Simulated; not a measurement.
## Electronic structure of Al3Cu in real space

The calculation's input:

```
crystal:
  lattice:
    - [2.7449288, -3.8962507, 0.0]
    - [2.7449288, 3.8962507, 0.0]
    - [0.0, 0.0, 2.8267497]
  atoms:
    - { symbol: Al, position: [0.0, 0.5, 0.0] }
    - { symbol: Al, position: [0.5, 0.0, 0.0] }
    - { symbol: Al, position: [0.5, 0.5, 0.5] }
    - { symbol: Cu, position: [0.0, 0.0, 0.5] }
basis:
  ecutwfc: 500
kpoints:
  mp_grid: { grid: [10, 10, 16] }
  band_path:
    path:
      - [[0.0, 0.0, 0.0], [-0.5, 0.5, 0.0], [-0.37408189, 0.62591811, 0.0]]
      - [[0.37408189, 0.37408189, 0.0], [0.0, 0.0, 0.0], [0.0, 0.0, 0.5], [0.37408189, 0.37408189, 0.5]]
      - [[-0.37408189, 0.62591811, 0.5], [-0.5, 0.5, 0.5], [-0.5, 0.5, 0.0]]
      - [[0.0, 0.0, 0.0], [0.0, 0.5, 0.0], [0.0, 0.5, 0.5], [0.0, 0.0, 0.5], [-0.5, 0.5, 0.5]]
    npoints: 14
hamiltonian:
  xc: r2scan
scf:
  occupations: { method: gaussian, width: 0.1 }
  n_extra_bands: 10
output:
  forces: true
  stress: true
  eigenvalues: true
  populations: true
  dos: { projected: true, de: 0.02, nscf_kmesh: { grid: [12, 12, 20] } }
  bader: true
  write_density: true
  write_potential: true
  elf: true
  volumetric_format: npy
```

Launched as:

```sh
dft run input.yaml --threads 1 --pin off --max-ram 3072MiB --backend cpu --events-out ev --progress --plain --runs-dir out
```

Below, planes, directions and counts refer to the conventional cell (a = 5.49 Å, b = 7.79 Å, c = 2.83 Å, α = 90.00°, β = 90.00°, γ = 90.00°).

Space group Cmmm; a structure generated by program, which may or may not match a known phase; computed pressure about −3 GPa in this cell; computed without spin polarisation.

Computed with DFT r2SCAN, scalar-relativistic, plane waves, PAW.

Core electrons are frozen (PAW), and the valence fields are smoothed inside the atomic spheres.

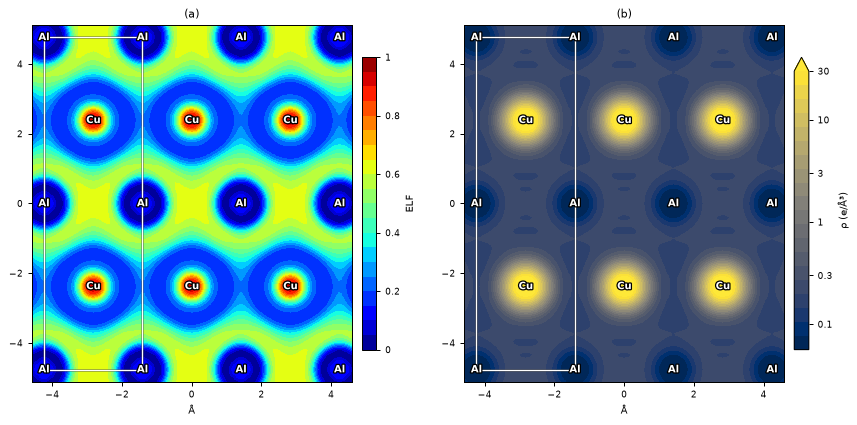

Figure 1. (a) electron localisation function; (b) valence charge density (pseudo) on the (11̄0) plane of the conventional cell.

Q: Interpret the plot.

A: The section cuts through Al and Cu sites. Al–Cu (2.77 Å): ρ is about 0.21 e/Å³ halfway; the ELF is about 0.45 at the midpoint. Cu–Cu (2.83 Å): ρ is about 0.16 e/Å³ halfway; the ELF is about 0.25 at the midpoint: no shared electron pair shows on this line. Al–Al (2.83 Å): ρ is about 0.2 e/Å³ halfway; the ELF peaks at about 0.65 between the atoms. Between the atoms the lowest density in this plane is 0.16 e/Å³. The features right at Cu lie inside the PAW spheres, where the map follows smoothed inner orbitals and isn't to be read closely.

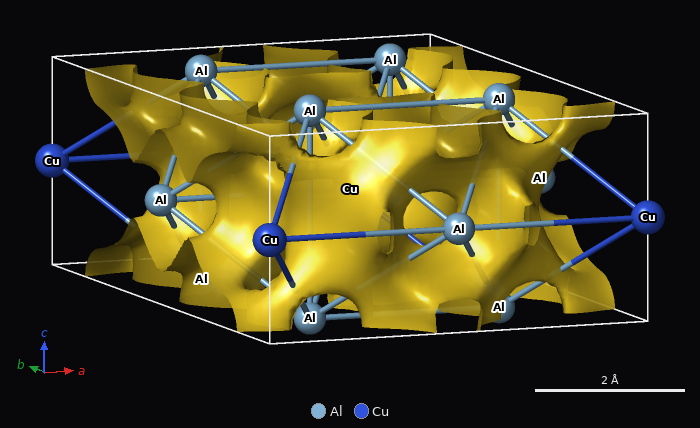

Figure 2. Isosurface of the electron localisation function at 0.55 (yellow), seen slightly off an axis. Only the valence region is drawn (cores and ρ < 0.01 e/Å³ removed). Sticks mark near contacts.

Q: Identify the bonds, lone pairs and shells in this picture.

A: At this value the surface marks out one network that runs through the whole crystal, counted in one cell of 8 atoms. Any copies at cell faces, edges or corners count once. Profiles from the grid: Al–Al (2.74 Å): the ELF peaks at about 0.65 between the atoms. Al–Cu (2.74 Å): the ELF is about 0.45 at the midpoint.

Q: Does the calculation give a band gap?

A: It has no gap at the Fermi level at this level of theory.

Q: What Bader charges does the calculation give?

A: Electrons move from Al towards Cu. Bader charges: Al +0.24 and Cu −0.73 e.

Timing: the r2SCAN single point behind this (4 atoms in its input) took 2.4 min on one thread of Arm Neoverse V2, with a peak memory of 0.88 GiB. The host was shared, and the program was a development build.
